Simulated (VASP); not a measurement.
## Band-structure calculation of AlP

The run: band-structure calculation of AlP (F-43m, 2 atoms in the cell). Method and program: DFT, r2SCAN, plane waves, PAW (VASP 6.6.1).

The structure was built on a prototype by a generator. The geometry comes from this level: r2SCAN.

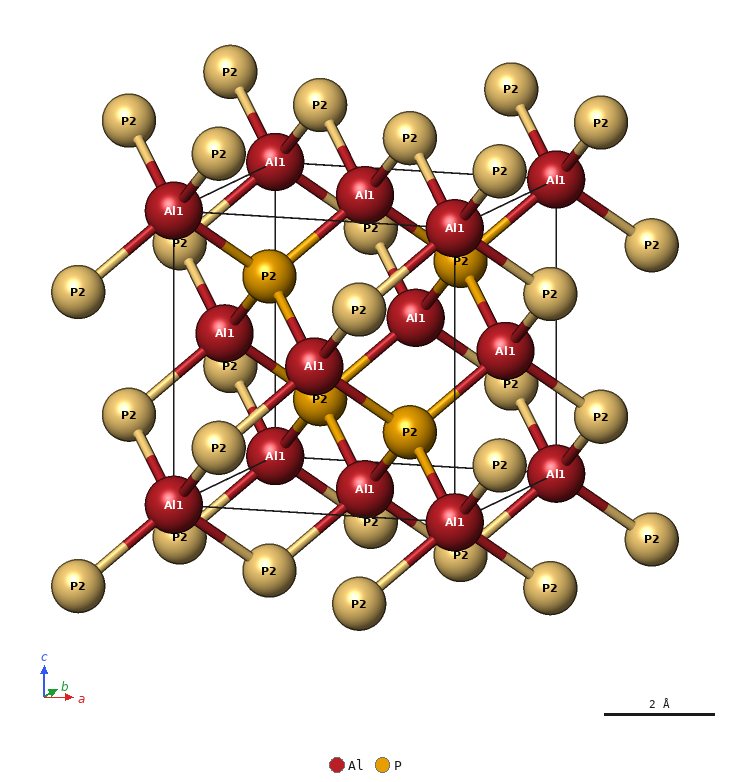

**Figure 1.** The structure (ball-and-stick view of the cell 4 times as large as that of the calculation, set on its symmetry axes, seen slightly off an axis; neighbours outside the cell are drawn fainter; atoms are numbered from 1 in the order of the input). An atom can appear more than once, as a periodic image. Near neighbours in the periodic cell (some may lie outside the picture): Al has 4 P at 2.37 Å; P has 4 Al at 2.37 Å.

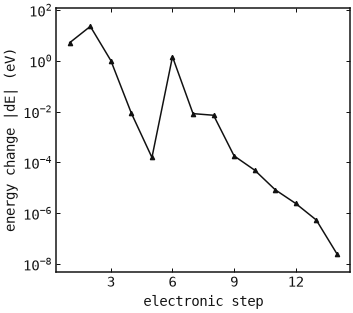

**Figure 2.** Convergence of the self-consistent field: energy change |dE| against the electronic step. It takes 14 electronic steps. The density is held fixed in the first few steps, and dE rises again when its update begins.

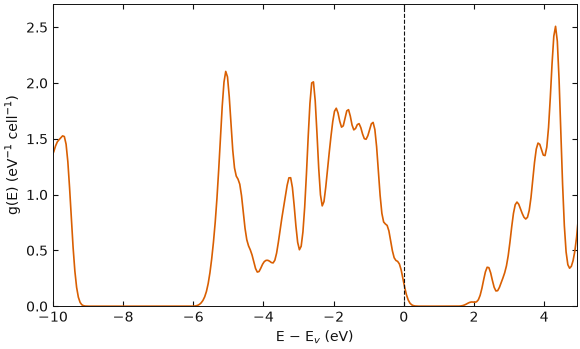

**Figure 3.** Density of states (the curve is built from the levels of the k mesh with Gaussians 0.3 eV wide, which also blur the band edges), with energies from the valence-band top. There is a gap of 1.93 eV on the k-point mesh. Small ripples come from the finite k-point mesh.

The input and output of the run follow.

## INCAR
```
ENCUT = 520.000000
SIGMA = 0.010000
EDIFF = 1.00e-07
ALGO = Normal
METAGGA = R2SCAN
PREC = Accurate
IBRION = -1
ISIF = 2
ISMEAR = 0
NBANDS = 11
NELM = 120
NSW = 0
LASPH = .TRUE.
LCHARG = .TRUE.
LELF = .TRUE.
LWAVE = .FALSE.
LREAL = .FALSE.
```

## KPOINTS
```
KPOINTS created by Atomic Simulation Environment
0
Gamma
8 8 8
0 0 0
```

## KPOINTS_OPT
```
special points
6
Reciprocal
0.0000000000 0.0000000000 0.0000000000 1
0.5000000000 0.0000000000 0.5000000000 1
0.5000000000 0.2500000000 0.7500000000 1
0.3750000000 0.3750000000 0.7500000000 1
0.5000000000 0.5000000000 0.5000000000 1
0.6250000000 0.2500000000 0.6250000000 1
```

## POSCAR
```
Al P
 1.0000000000000000
     0.0000000000000000    2.7392572088392972    2.7392572088392972
     2.7392572088392972    0.0000000000000000    2.7392572088392972
     2.7392572088392972    2.7392572088392972    0.0000000000000000
 Al  P
   1   1
Cartesian
  0.0000000000000000  0.0000000000000000  0.0000000000000000
  1.3696286044196486  1.3696286044196486  1.3696286044196486
```

Command:
```bash
mpirun -np 1 vasp_std
```

## OSZICAR
```
N       E                     dE             d eps       ncg     rms          rms(c)
DAV:   1     0.523316070519E+01    0.52332E+01   -0.31282E+03   638   0.565E+02
DAV:   2    -0.176169167638E+02   -0.22850E+02   -0.21895E+02   821   0.950E+01
DAV:   3    -0.186437146987E+02   -0.10268E+01   -0.10241E+01   811   0.188E+01
DAV:   4    -0.186523492508E+02   -0.86346E-02   -0.86338E-02   777   0.211E+00
DAV:   5    -0.186525065769E+02   -0.15733E-03   -0.15732E-03   805   0.266E-01    0.572E+00
DAV:   6    -0.171939132040E+02    0.14586E+01   -0.71724E-01   734   0.387E+00    0.383E+00
DAV:   7    -0.172022979458E+02   -0.83847E-02   -0.24117E-01   725   0.231E+00    0.196E+00
DAV:   8    -0.172095292136E+02   -0.72313E-02   -0.16197E-02   779   0.799E-01    0.227E-01
DAV:   9    -0.172093476423E+02    0.18157E-03   -0.74932E-04   752   0.146E-01    0.170E-01
DAV:  10    -0.172093975445E+02   -0.49902E-04   -0.15127E-04   736   0.101E-01    0.818E-02
DAV:  11    -0.172094059863E+02   -0.84419E-05   -0.93206E-06   745   0.236E-02    0.239E-02
DAV:  12    -0.172094084114E+02   -0.24251E-05   -0.20798E-07   808   0.314E-03    0.291E-03
DAV:  13    -0.172094089549E+02   -0.54347E-06   -0.93129E-08   476   0.139E-03    0.812E-04
DAV:  14    -0.172094089292E+02    0.25708E-07   -0.16627E-08   433   0.738E-04
   1 F= -.17209409E+02 E0= -.17209409E+02  d E =-.396672E-72
       N       E                     dE             ncg
DAV:   1     0.763399408698E+03   -0.14126E+04      132
DAV:   2     0.628641117814E+03   -0.13476E+03      175
DAV:   3     0.623452206912E+03   -0.51889E+01      153
DAV:   4     0.623406295416E+03   -0.45911E-01      178
DAV:   5     0.623405548965E+03   -0.74645E-03      169
DAV:   6     0.623405528338E+03   -0.20628E-04      173
DAV:   7     0.623405527537E+03   -0.80081E-06      177
DAV:   8     0.623405527504E+03   -0.32574E-07      149
```

## Parts of OUTCAR
```
k-points           NKPTS =     29   k-points in BZ     NKDIM =     29   number of bands    NBANDS=     11

   NELECT =       8.0000    total number of electrons

   dimension x,y,z NGX =    30 NGY =   30 NGZ =   30
   dimension x,y,z NGXF=    60 NGYF=   60 NGZF=   60

  energy-cutoff  :      520.00
  volume of cell :       41.11
      direct lattice vectors                 reciprocal lattice vectors
     0.000000000  2.739257209  2.739257209    -0.182531235  0.182531235  0.182531235
     2.739257209  0.000000000  2.739257209     0.182531235 -0.182531235  0.182531235
     2.739257209  2.739257209  0.000000000     0.182531235  0.182531235 -0.182531235

 k-points in reciprocal lattice and weights: KPOINTS created by Atomic Simulation Env
   0.00000000  0.00000000  0.00000000       0.002
   0.12500000  0.00000000  0.00000000       0.016
   0.25000000  0.00000000  0.00000000       0.016
   0.37500000  0.00000000  0.00000000       0.016
   0.50000000  0.00000000  0.00000000       0.008
   0.12500000  0.12500000  0.00000000       0.012
   0.25000000  0.12500000  0.00000000       0.047
   0.37500000  0.12500000  0.00000000       0.047
   0.50000000  0.12500000  0.00000000       0.047
  -0.37500000  0.12500000  0.00000000       0.047
  -0.25000000  0.12500000  0.00000000       0.047
  -0.12500000  0.12500000  0.00000000       0.023
   0.25000000  0.25000000  0.00000000       0.012
   0.37500000  0.25000000  0.00000000       0.047
   0.50000000  0.25000000  0.00000000       0.047
  -0.37500000  0.25000000  0.00000000       0.047
  -0.25000000  0.25000000  0.00000000       0.023
   0.37500000  0.37500000  0.00000000       0.012
   0.50000000  0.37500000  0.00000000       0.047
  -0.37500000  0.37500000  0.00000000       0.023
   0.50000000  0.50000000  0.00000000       0.006
   0.37500000  0.25000000  0.12500000       0.047
   0.50000000  0.25000000  0.12500000       0.094
  -0.37500000  0.25000000  0.12500000       0.047
   0.50000000  0.37500000  0.12500000       0.047
  -0.37500000  0.37500000  0.12500000       0.094
  -0.25000000  0.37500000  0.12500000       0.047
  -0.37500000  0.50000000  0.12500000       0.023
  -0.25000000  0.50000000  0.25000000       0.012

 E-fermi :   4.4396

 k-point     1 :       0.0000    0.0000    0.0000
  band No.  band energies     occupation
      1      -7.6151      2.00000
      2       4.3146      2.00000
      3       4.3146      2.00000
      4       4.3146      2.00000
      5       8.2243      0.00000
      6       9.2758      0.00000
      7       9.2758      0.00000
      8       9.2758      0.00000
      9      13.6136      0.00000
     10      13.6136      0.00000
     11      15.4357      0.00000

 k-point     2 :       0.1250    0.0000    0.0000
  band No.  band energies     occupation
      1      -7.4373      2.00000
      2       3.1048      2.00000
      3       4.1639      2.00000
      4       4.1639      2.00000
      5       8.5503      0.00000
      6       9.5699      0.00000
      7       9.5699      0.00000
      8       9.8959      0.00000
      9      13.1358      0.00000
     10      13.1358      0.00000
     11      16.0560      0.00000

 k-point     3 :       0.2500    0.0000    0.0000
  band No.  band energies     occupation
      1      -6.9377      2.00000
      2       1.1089      2.00000
      3       3.8618      2.00000
      4       3.8618      2.00000
      5       8.1244      0.00000
      6       9.8847      0.00000
      7       9.8847      0.00000
      8      11.8502      0.00000
      9      13.1407      0.00000
     10      13.1407      0.00000
     11      15.4354      0.00000

 k-point     4 :       0.3750    0.0000    0.0000
  band No.  band energies     occupation
      1      -6.2702      2.00000
      2      -0.5818      2.00000
      3       3.6179      2.00000
      4       3.6179      2.00000
      5       7.7394      0.00000
      6       9.6837      0.00000
      7       9.6837      0.00000
      8      13.1288      0.00000
      9      14.6074      0.00000
     10      14.6074      0.00000
     11      15.7349      0.00000

 k-point     5 :       0.5000    0.0000    0.0000
  band No.  band energies     occupation
      1      -5.8955      2.00000
      2      -1.3114      2.00000
      3       3.5290      2.00000
      4       3.5290      2.00000
      5       7.6013      0.00000
      6       9.5344      0.00000
      7       9.5344      0.00000
      8      13.2342      0.00000
      9      16.4503      0.00000
     10      16.4503      0.00000
     11      16.9929      0.00000

 [... the levels of 23 k-points are left out ...]

 k-point    29 :      -0.2500    0.5000    0.2500
  band No.  band energies     occupation
      1      -5.1676      2.00000
      2      -0.6738      2.00000
      3       1.0800      2.00000
      4       1.4691      2.00000
      5       9.0178      0.00000
      6      10.7724      0.00000
      7      10.9123      0.00000
      8      11.2400      0.00000
      9      16.4131      0.00000
     10      16.9413      0.00000
     11      18.4902      0.00000

  Total       -0.0773739     -0.0773739     -0.0773739      0.0000000      0.0000000      0.0000000
  in kB       -3.0156199     -3.0156199     -3.0156199      0.0000000      0.0000000      0.0000000
  external PRESSURE =      -3.0156199 kB  Pullay stress =       0.0000000 kB

 POSITION                                       TOTAL-FORCE (eV/Angst)
 -----------------------------------------------------------------------------------
      0.00000      0.00000      0.00000         0.000000      0.000000      0.000000
      1.36963      1.36963      1.36963        -0.000000     -0.000000     -0.000000
 -----------------------------------------------------------------------------------
    total drift:                                0.000004      0.000004      0.000004

  FREE ENERGIE OF THE ION-ELECTRON SYSTEM (eV)
  ---------------------------------------------------
  free  energy   TOTEN  =       -17.2094089292 eV

  energy  without entropy=      -17.2094089292  energy(sigma->0) =      -17.20940893
```

## Key numbers

| quantity | value |
| --- | --- |
| outcome | converged |
| space group (tolerance 0.01 Å) | F-43m (216) |
| electrons treated | 8 |
| free energy | −17.2094 eV |
| Fermi energy | 4.440 eV |
| band gap | 1.93 eV |
| pressure | −0.30 GPa |
| largest force (length of the vector) | under 0.001 eV/Å |
| hardware | 1 CPU thread, shared host |
| wall time | 47 s |
| peak memory | 0.16 GiB |

Hardware: one MPI rank of Intel Xeon Platinum 8488C. The machine was shared with other jobs.
